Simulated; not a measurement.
Run report: GaN, Wannier-function calculation (part 2 of 2)

GaN (P6₃/mmc, 4 atoms in the cell); maximally localised Wannier functions of HSE06 bands, plane waves, PAW, no spin polarisation; cutoff 420 eV, 6×6×4 k-mesh, fixed occupations. The structure was built on a prototype by a generator. The geometry comes from this level: r2SCAN. It belongs to a series of runs on one base structure; here: anion s p.

Geometry of the input (Å; fractional positions):
```
3.3000  0.0000  0.0000
-1.6500  2.8579  0.0000
0.0000  0.0000  4.7559
Ga 0.3333  0.6667  0.2500
Ga 0.6667  0.3333  0.7500
N  0.6667  0.3333  0.2500
N  0.3333  0.6667  0.7500
```

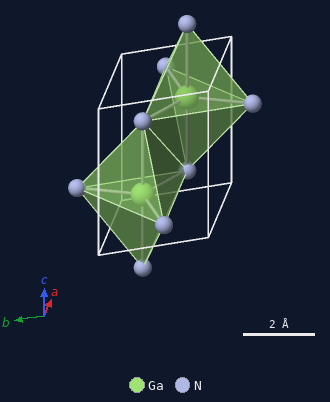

*The structure as given in the input (polyhedral view of the cell of the calculation, seen at an oblique angle; polyhedra are completed across the faces of the cell).*

File bands.tsv
```
# k_distance	band_0	band_1	band_2	band_3	band_4	band_5	band_6	band_7	band_8	band_9	band_10	band_11	band_12	band_13	band_14	band_15	band_16	band_17	band_18	band_19	band_20	band_21	band_22	band_23
# fermi_ev = 9.810231
# lock_threshold_ev = 1e-6
# [0, 0, 0] at k_distance = 0.000000
# [0.5, 0, 0] at k_distance = 1.099261
# [0.3333333333, 0.3333333333, 0] at k_distance = 1.733919
# [0, 0, 0.5] at k_distance = 3.164835
# [0.5, 0, 0.5] at k_distance = 4.264096
# [0.3333333333, 0.3333333333, 0.5] at k_distance = 4.898754
# levels_relative_to = fermi_ev
# free_energy_ev = -8335.841469
# largest_residual_norms_ev = 4.064e-4 4.066e-4 6.489e-4 9.718e-4 1.281e-3 1.281e-3 1.191e-3 1.188e-3 8.794e-4 1.342e-3 1.476e-3 3.896e-4 2.546e-4 2.550e-4 3.829e-4 3.831e-4 5.642e-4 3.356e-4 9.873e-4 4.978e-4 8.379e-4 1.081e-3 7.551e-4 6.966e-4
0.000000	-18.335339	-17.819463	-16.497347	-16.497347	-16.487684	-16.487684	-16.333817	-16.333817	-16.253010	-16.190303	-16.190303	-13.651757	-7.157989	-2.278229	-2.278229	-0.993854	-0.993854	-0.000000	2.665842	3.451093	9.755806	9.755806	11.389960	12.000689
1.099261	-17.628210	-17.595405	-16.431396	-16.413282	-16.385475	-16.299355	-16.290921	-16.278096	-16.248143	-16.167565	-14.595223	-13.803056	-7.556113	-6.348188	-4.345774	-4.304501	-2.292292	-2.135656	4.576293	6.475051	7.880210	9.839333	11.500386	12.367391
1.733919	-17.556178	-17.556178	-16.438385	-16.359979	-16.359979	-16.352423	-16.352423	-16.297209	-16.242472	-16.167777	-13.943919	-13.943919	-6.794460	-6.368175	-6.368175	-3.973563	-3.152264	-3.152264	7.673198	8.445139	8.445139	9.030561	10.850766	10.850766
3.164835	-17.864950	-17.864950	-16.518979	-16.518979	-16.518979	-16.518979	-16.237118	-16.237118	-16.237118	-16.237118	-15.602144	-15.602144	-3.705612	-3.705612	-1.629227	-1.629227	-1.629227	-1.629227	4.955837	4.955837	9.445584	9.445584	10.186765	10.186765
4.264096	-17.470530	-17.470530	-16.494454	-16.494454	-16.315692	-16.315692	-16.296437	-16.296437	-16.228844	-16.228844	-14.265771	-14.265771	-7.998954	-7.998954	-3.365792	-3.365792	-1.292080	-1.292080	5.550021	5.550021	7.756033	7.756033	11.043535	11.043535
4.898754	-17.409363	-17.409363	-16.511672	-16.511672	-16.314221	-16.314221	-16.298229	-16.298229	-16.267833	-16.267833	-13.945274	-13.945274	-7.614640	-7.614640	-5.556971	-5.556971	-0.650623	-0.650623	6.887232	6.887232	8.920175	8.920175	9.996789	9.996789
```

File v_z.tsv
```
# z_ang	v_es[eV]	v_tot[eV]
# format = dft-planar-average/11
# xc	hse06
# density_cutoff_ev	1680
# datasets	Ga=:simpson_from_first_knot:soft:fock:shift=0	N=:simpson_from_first_knot:soft:fock:shift=0
# lattice	3.300034659	0.000000000	0.000000000
# lattice	-1.650017330	2.857913848	0.000000000
# lattice	0.000000000	0.000000000	4.755875295
# sites	4
# site	31	-0.000000000	1.905275899	1.188968824
# site	31	1.650017330	0.952637949	3.566906471
# site	7	1.650017330	0.952637949	1.188968824
# site	7	-0.000000000	1.905275899	3.566906471
0.000000	1.186808e1	4.779588e0
0.148621	1.157075e1	4.491286e0
0.297242	1.053910e1	3.174842e0
0.445863	8.722004e0	5.848183e-1
0.594484	6.116474e0	-3.011569e0
0.743106	3.064423e0	-6.997876e0
0.891727	2.147127e-1	-1.055726e1
1.040348	-1.809756e0	-1.300983e1
1.188969	-2.532973e0	-1.387400e1
1.337590	-1.809756e0	-1.300983e1
1.486211	2.147127e-1	-1.055726e1
1.634832	3.064423e0	-6.997876e0
1.783453	6.116474e0	-3.011569e0
1.932074	8.722004e0	5.848183e-1
2.080695	1.053910e1	3.174842e0
2.229317	1.157075e1	4.491286e0
2.377938	1.186808e1	4.779588e0
2.526559	1.157075e1	4.491286e0
2.675180	1.053910e1	3.174842e0
2.823801	8.722004e0	5.848183e-1
2.972422	6.116474e0	-3.011569e0
3.121043	3.064423e0	-6.997876e0
3.269664	2.147127e-1	-1.055726e1
3.418285	-1.809756e0	-1.300983e1
3.566906	-2.532973e0	-1.387400e1
3.715528	-1.809756e0	-1.300983e1
3.864149	2.147127e-1	-1.055726e1
4.012770	3.064423e0	-6.997876e0
4.161391	6.116474e0	-3.011569e0
4.310012	8.722004e0	5.848183e-1
4.458633	1.053910e1	3.174842e0
4.607254	1.157075e1	4.491286e0
```

File wannier.spreads.toml
```
omega_i_ang2 = 9.078892250055816
omega_d_ang2 = 0.00376275487557511
omega_od_ang2 = 1.2700268114859912
omega_total_ang2 = 10.352681816417382
least_projectability = 0.7710667328954174
b_vectors_match_mmn = true
n_iter = 30
converged = true
rejected_fitted_steps = 0

[[wannier]]
r = [2.114340212836708, 1.2207148860856796, 1.2916656935548219]
spread = 1.249920824398309

[[wannier]]
r = [-0.46432288324480825, 1.637198969734186, 3.464209572419337]
spread = 1.2499208251281093

[[wannier]]
r = [0.000000009320580978174778, 2.44142977096769, 3.4642095614024444]
spread = 1.2499208273030753

[[wannier]]
r = [0.4643228680987297, 1.6371989526377184, 3.464209560582512]
spread = 1.2499208286251697

[[wannier]]
r = [1.6500173386358803, 0.4164840985826131, 1.2916657671477187]
spread = 1.2499208400818684

[[wannier]]
r = [1.1856944880880644, 1.2207148778855372, 1.2916657928675959]
spread = 1.2499208448402443

[[wannier]]
r = [1.6500172802616404, 0.952637935764638, 0.8728881716451272]
spread = 1.4265783997176236

[[wannier]]
r = [0.000000005843536569698874, 1.9052759020420396, 3.8829870582126227]
spread = 1.4265784263230046

[[curvature_check]]
after_line_search = 12
omega_tilde_before_ang2 = 2.034966534721403
krylov_steps = 53
lowest_ritz_value_ang2 = -1.4536633782132775
residual_ang2 = 2.3299139844335648e-17
settled = true
first_negative_step = 3
curvature_along_ang2 = -0.812684259618648
angle_rad = 0.7114608235039576
omega_tilde_after_ang2 = 1.8617212084808294
outcome = "escaped"

[[curvature_check]]
after_line_search = 30
omega_tilde_before_ang2 = 1.2737895663615664
krylov_steps = 44
lowest_ritz_value_ang2 = 0.21495011649892015
residual_ang2 = 9.66387338828534e-10
settled = true
outcome = "no-negative-curvature"
```

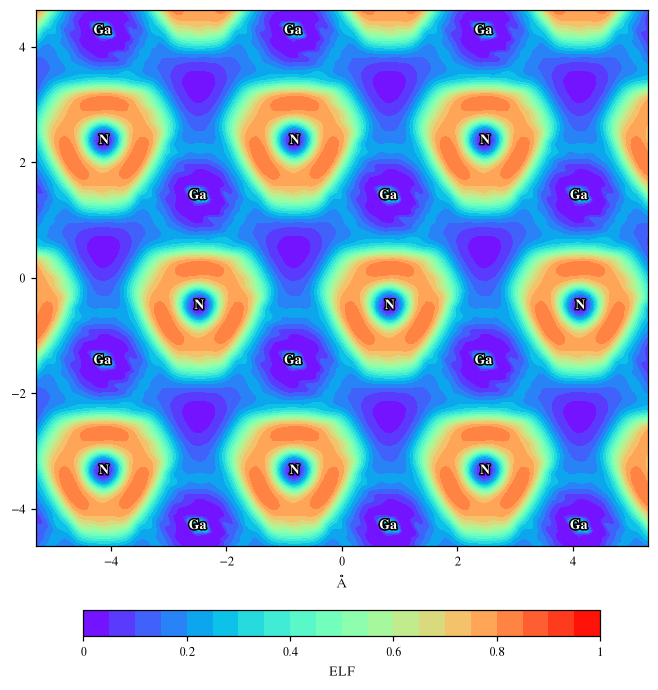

*Electron localisation function on the (001) plane of the conventional cell.*

The section cuts through Ga and N sites. Ga–N (1.91 Å): the ELF is about 0.50 at the midpoint. The plotted fields are those of the smooth pseudo-waves, so they aren't physical inside the PAW spheres.

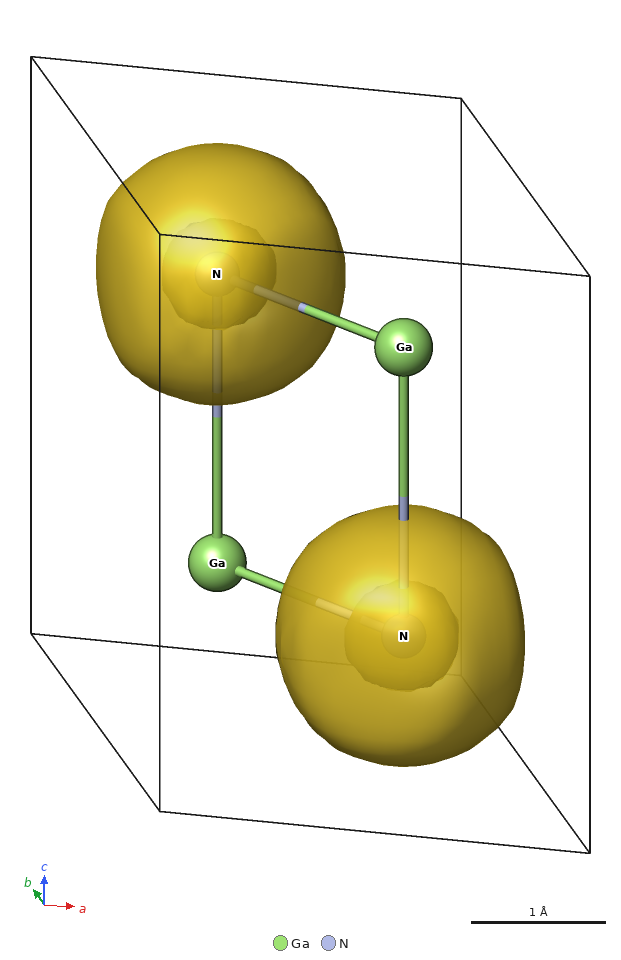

*Isosurface of the ELF at 0.65 (yellow), seen at an oblique angle. Only the valence region is drawn (cores and ρ < 0.01 e/Å³ removed). Sticks mark near contacts. The outline is the cell set on symmetry axes.*

Along the contacts the grid gives the following. Ga–N (1.91 Å): the ELF is about 0.50 at the midpoint.

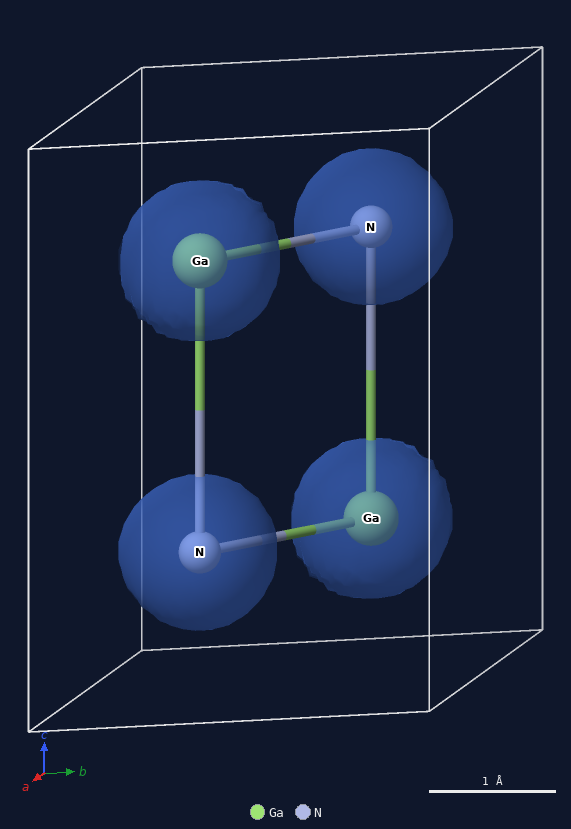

*Isosurface of the valence electron density at 1.5 e/Å³ (blue), seen at an oblique angle. Sticks mark near contacts. The outline is the cell set on symmetry axes.*

At this value the density breaks into separate islands; it holds about 60 % of the electrons treated as valence (semicore included). It is pinched off along the Ga–N (1.91 Å) contacts. On the grid the lowest density along these lines, outside the cores, is 0.78 e/Å³ (Ga–N, 1.91 Å).

Results in brief

| quantity | value |
| --- | --- |
| outcome | converged |
| space group (tolerance 0.01 Å) | P6₃/mmc (194) |
| electrons treated | 36 |
| free energy | −8335.8415 eV |
| total spread of the Wannier functions | 10.353 Å² |
| Fermi energy | 9.810 eV |
| gap on the k-point mesh | 2.67 eV |
| wall time | 5.3 min (CPU time 16 min) |
| peak memory | 1.4 GiB |

Hardware used: 4 threads of Intel Xeon at 2.5 GHz (Skylake/Cascade Lake). The host was shared with other jobs. The program was a development build.
